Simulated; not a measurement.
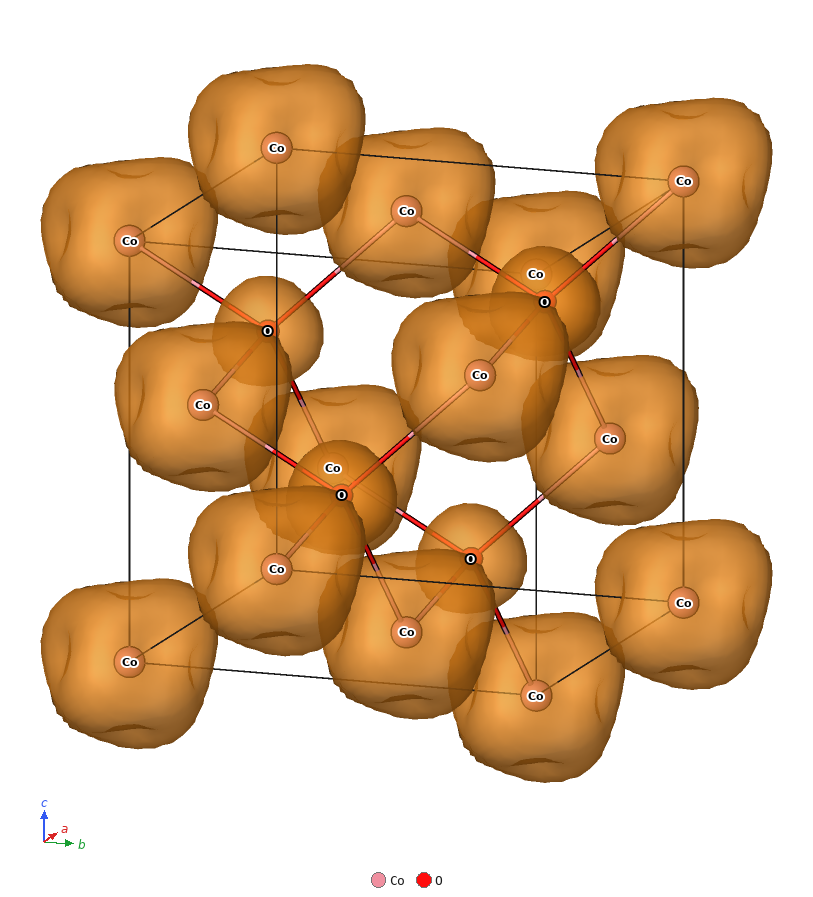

Figure 1: CoO. Isosurface of the spin density (up minus down) at +0.08 e/Å³ (orange), seen at an oblique angle. Sticks mark near contacts.

Space group F-43m; started from the zinc blende prototype, which need not be the ambient phase; spin-polarised.

Theory: DFT PBEsol, scalar-relativistic, plane waves, PAW.

The density is the valence pseudo-density of a PAW calculation; it isn't the true density close to the nuclei.

```yaml
crystal:
  lattice:
    - [4.34896, 0.00000, 0.00000]
    - [0.00000, 0.00000, -4.34896]
    - [0.00000, 4.34896, 0.00000]
  atoms:
    - { symbol: Co, position: [0.50000, 0.50000, 0.00000] }
    - { symbol: Co, position: [0.00000, 0.50000, 0.50000] }
    - { symbol: Co, position: [0.00000, 0.00000, 0.00000] }
    - { symbol: Co, position: [0.50000, 0.00000, 0.50000] }
    - { symbol: O, position: [0.25000, 0.75000, 0.25000] }
    - { symbol: O, position: [0.75000, 0.75000, 0.75000] }
    - { symbol: O, position: [0.75000, 0.25000, 0.25000] }
    - { symbol: O, position: [0.25000, 0.25000, 0.75000] }
```

Describe the spin distribution.

Answer. The largest spin moments sit on Co: +1.5 μB (×4) in one cell of 8 atoms, with smaller moments on other sites: O (up to +0.17 μB): parallel main moments, as they must be, since the calculation's own cell holds one magnetic site. The cell of the calculation (2 atoms) carries 1.8 μB of net spin moment.

A run of the PBEsol single point behind this (2 atoms in its input) took 15 s (wall time) on one thread of Intel Xeon Platinum 8488C (Sapphire Rapids), with a peak memory of 0.42 GiB. Command: `dft run input.yaml --threads 1 --pin off --max-ram 2560MiB --backend cpu --events-out ev --progress --plain --runs-dir out`. The host was shared with other jobs. The program was a development build.
